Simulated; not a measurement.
## What a change does: single-point calculation on GeSi

System: GeSi (R-3m, 4 atoms in the cell).
Method of run A: DFT, PBE, plane waves, PAW, no spin polarisation.

The structure was built on a prototype by a generator. The geometry comes from this level: r2SCAN. Text and figures count atoms from 1; the logs count them from 0 in places.

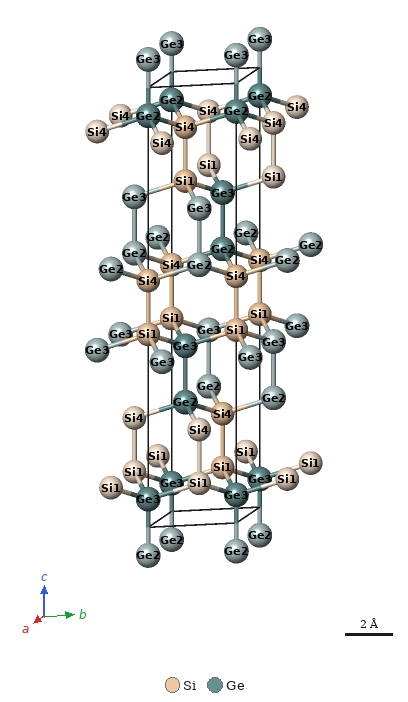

The structure (ball-and-stick view of the cell 3 times as large as that of the calculation, set on its symmetry axes, seen slightly off an axis; neighbours outside the cell are drawn fainter; atoms are numbered from 1 in the order of the input).

Input, run A:
```yaml
crystal:
  lattice:
    - [1.9620006346, 1.1327615945, 6.4003360102]
    - [-1.9620006346, 1.1327615945, 6.4003360102]
    - [0.0, -2.2655231891, 6.4003360102]
  atoms:
    - { symbol: Si, position: [0.4388308774, 0.4388308774, 0.4388308774] }
    - { symbol: Ge, position: [0.9359736046, 0.9359736046, 0.9359736046] }
    - { symbol: Ge, position: [0.0640263954, 0.0640263954, 0.0640263954] }
    - { symbol: Si, position: [0.5611691226, 0.5611691226, 0.5611691226] }
kpoints:
  mp_grid: { grid: [6, 6, 6] }
hamiltonian:
  xc: pbe
scf:
  occupations: { method: fixed }
  n_extra_bands: 5
output:
  forces: true
  stress: true
  eigenvalues: true
```

Command:
```bash
dft run input.yaml --threads 4 --pin off --max-ram 3686MiB --backend cpu --events-out ev --progress --plain --runs-dir out
```

Hardware: 4 threads of Arm Neoverse N1, 16 GiB of memory available, shared host.

Output, shortened to warnings, some set-up lines, iterations and results (run A):
```
Basis set: ecut = 420 eV, 1701 PW (Γ), FFT grids on a1−a3, a2−a3, a3, exchange–correlation on 54×54×96 points (8 copies of the dense FFT grid, shifted against one another)
Symmetry: 12 space group operations
k-points: 32 of 216
Initial density: superposition of atomic densities (neutral atoms: chi_scale 0, normalization atom), corrected by the library's trained network
[...]
SCF iter   1: F=—  HF=-9861.467189 eV  |F-HF|=—  |Δ(HF+E_count)|=         —  Δρ=1.11e-3  dr2=1.32e-3  ethr=1.77e-3  ⟨swp⟩=4.1  Hψ=2984  notcnv=0  defer=90
SCF iter   2: F=—  HF=-9861.466308 eV  |F-HF|=—  |Δ(HF+E_count)|=   8.81e-4  Δρ=7.49e-4  dr2=4.32e-4  ethr=3.68e-6  ⟨swp⟩=2.0  Hψ=1632  notcnv=0  defer=96
SCF iter   3: F=—  HF=-9861.466258 eV  |F-HF|=—  |Δ(HF+E_count)|=   5.05e-5  Δρ=3.25e-4  dr2=8.11e-5  ethr=1.20e-6  ⟨swp⟩=2.0  Hψ=1336  notcnv=0  defer=96
SCF iter   4: F=—  HF=-9861.466287 eV  |F-HF|=—  |Δ(HF+E_count)|=   2.89e-5  Δρ=1.05e-4  dr2=1.26e-5  ethr=2.25e-7  ⟨swp⟩=2.2  Hψ=837  notcnv=0  defer=48
SCF iter   5: F=—  HF=-9861.466290 eV  |F-HF|=—  |Δ(HF+E_count)|=   3.49e-6  Δρ=2.28e-5  dr2=6.35e-7  ethr=3.50e-8  ⟨swp⟩=2.0  Hψ=1280  notcnv=0  defer=65
SCF iter   6: F=-9861.466291 eV  HF=-9861.466291 eV  |F-HF|=4.67e-8  |Δ(HF+E_count)|=   9.47e-7  Δρ=4.78e-6  dr2=2.43e-8  ethr=2.78e-10  ⟨swp⟩=9.7  Hψ=3770  notcnv=0
SCF 1 converged in 6 iterations: F = -9861.466291 eV  dr2 = 2.43e-8
SCF converged after 6 iterations
Free energy (F): -9861.466291 eV
Harris-Foulkes:  -9861.466291 eV  (|F-HF|=4.67e-8)
Internal energy: -9861.466291 eV  (E = F + TS)
E sigma→0 (E₀):  -9861.466291 eV
Fermi energy:    7.454147 eV
--- Per-component energies (eV) ---
  E_band       = -304.075922
  E_kinetic    = 303.833461
  E_local      = -5456.949086  (includes V_loc(G=0)·N_el)
  E_nonlocal   = 889.886622
  E_hartree    = 2407.322988
  E_xc         = -261.583260
  E_vxc        = -222.843875  (∫ρ·V_xc dr)
  E_paw        = -5066.211230  (= ΣΔE_a)
  E_vpaw       = -632.653684  (= ΣTr[D̂ρ^β])
  E_aug_tail   = 0.000558  (compensation charges beyond the density's cutoff)
  E_ewald      = -2677.766344
  E_smearing   = -0.000000  (= −TS)
  E_closure    = 0.000000  (closes the sum)
  Σ components = -9861.466291   (vs F -9861.466291, Δ=0.00e0)
--- Forces (eV/Å), atoms counted from 1 ---
  atom   1  Si     0.00000000    -0.00000000     0.06321014
  atom   2  Ge     0.00000000     0.00000000    -0.05669110
  atom   3  Ge    -0.00000000    -0.00000000     0.05669110
  atom   4  Si    -0.00000000     0.00000000    -0.06321014
  max |Σ_I F_I| component: 2.78e-17 eV/Å
--- Stress (GPa, compression-positive) ---
        2.376154       0.000000       0.000000
        0.000000       2.376154       0.000000
        0.000000       0.000000       2.071474
  P = ⅓ Tr σ = 2.2746 GPa (22.746 kbar)
```

For run B the input was changed thus:
```diff
-  occupations: { method: fixed }
+  occupations: { method: methfessel_paxton, width: 0.001 }
```

How does run B compare with run A?

The energy doesn't change within 0.01 meV per atom. The number of SCF iterations is the same.

Output, shortened to warnings, some set-up lines, iterations and results (run B):
```
Basis set: ecut = 420 eV, 1701 PW (Γ), FFT grids on a1−a3, a2−a3, a3, exchange–correlation on 54×54×96 points (8 copies of the dense FFT grid, shifted against one another)
Symmetry: 12 space group operations
k-points: 32 of 216
Initial density: superposition of atomic densities (neutral atoms: chi_scale 0, normalization atom), corrected by the library's trained network
[...]
SCF iter   1: F=—  HF=-9861.467150 eV  |F-HF|=—  |Δ(HF+E_count)|=         —  Δρ=1.13e-3  dr2=1.30e-3  ethr=1.77e-3  ⟨swp⟩=6.8  Hψ=3710  notcnv=0
SCF iter   2: F=—  HF=-9861.466325 eV  |F-HF|=—  |Δ(HF+E_count)|=   8.25e-4  S|Δr|=    0.00e0  Δρ=7.68e-4  dr2=4.56e-4  ethr=3.61e-6  ⟨swp⟩=2.7  Hψ=1735  notcnv=0  defer=32
SCF iter   3: F=—  HF=-9861.466261 eV  |F-HF|=—  |Δ(HF+E_count)|=   6.38e-5  S|Δr|=    0.00e0  Δρ=3.30e-4  dr2=8.31e-5  ethr=1.27e-6  ⟨swp⟩=2.6  Hψ=1435  notcnv=0  defer=32
SCF iter   4: F=—  HF=-9861.466288 eV  |F-HF|=—  |Δ(HF+E_count)|=   2.62e-5  S|Δr|=    0.00e0  Δρ=1.09e-4  dr2=1.39e-5  ethr=2.31e-7  ⟨swp⟩=2.0  Hψ=976  notcnv=0  defer=32
SCF iter   5: F=—  HF=-9861.466290 eV  |F-HF|=—  |Δ(HF+E_count)|=   2.67e-6  S|Δr|=    0.00e0  Δρ=2.36e-5  dr2=7.01e-7  ethr=3.87e-8  ⟨swp⟩=2.0  Hψ=1409  notcnv=0  defer=32
SCF iter   6: F=-9861.466291 eV  HF=-9861.466291 eV  |F-HF|=6.24e-8  |Δ(HF+E_count)|=   9.91e-7  S|Δr|=    0.00e0  Δρ=5.68e-6  dr2=3.68e-8  ethr=2.78e-10  ⟨swp⟩=6.0  Hψ=3096  …
SCF 1 converged in 6 iterations: F = -9861.466291 eV  dr2 = 3.68e-8
SCF converged after 6 iterations
Stability not checked: this state was not tested for a lower state beside it, because cold or Methfessel-Paxton smearing, or corrected tetrahedra, fill the levels in a way that the test cannot read (fill_not_monotonic; see scf.lower_state_search)
Free energy (F): -9861.466291 eV
Harris-Foulkes:  -9861.466291 eV  (|F-HF|=6.24e-8)
Internal energy: -9861.466291 eV  (E = F + TS)
E sigma→0 (E₀):  -9861.466291 eV
Fermi energy:    7.660619 eV
Step filling:    the computed levels leave a gap of 0.4129 eV = 412.9 smearing widths at the electron count; against every level under it full and every level over it empty, smearing changes F+E_penalty+E_count by +0.00e0 meV and its σ→0 estimate by +0.00e0 meV
--- Per-component energies (eV) ---
  E_band       = -304.076321
  E_kinetic    = 303.833315
  E_local      = -5456.950289  (includes V_loc(G=0)·N_el)
  E_nonlocal   = 889.886365
  E_hartree    = 2407.324155
  E_xc         = -261.583222
  E_vxc        = -222.843827  (∫ρ·V_xc dr)
  E_paw        = -5066.210830  (= ΣΔE_a)
  E_vpaw       = -632.653058  (= ΣTr[D̂ρ^β])
  E_aug_tail   = 0.000558  (compensation charges beyond the density's cutoff)
  E_ewald      = -2677.766344
  E_smearing   = -0.000000  (= −TS)
  E_closure    = -0.000000  (closes the sum)
  Σ components = -9861.466291   (vs F -9861.466291, Δ=0.00e0)
--- Forces (eV/Å), atoms counted from 1 ---
  atom   1  Si     0.00000000    -0.00000000     0.06319666
  atom   2  Ge     0.00000000     0.00000000    -0.05668225
  atom   3  Ge    -0.00000000    -0.00000000     0.05668225
  atom   4  Si    -0.00000000     0.00000000    -0.06319666
  max |Σ_I F_I| component: 6.94e-18 eV/Å
--- Stress (GPa, compression-positive) ---
        2.376098       0.000000       0.000000
        0.000000       2.376098       0.000000
        0.000000       0.000000       2.071436
  P = ⅓ Tr σ = 2.2745 GPa (22.745 kbar)
```

The two runs side by side:

| quantity | run A | run B |
| --- | --- | --- |
| outcome | converged | converged |
| free energy per atom (eV) | −2465.3666 | −2465.3666 |
| gap on the mesh (eV) | 0.41 | 0.41 |
| pressure (GPa) | 2.27 | 2.27 |
| largest force (eV/Å) | 0.063 | 0.063 |
| SCF iterations | 6 | 6 |
| irreducible k-points | 32 | 32 |
| plane waves at Γ | 1701 | 1701 |
| wall time (shared host) | 1.7 s | 1.8 s |
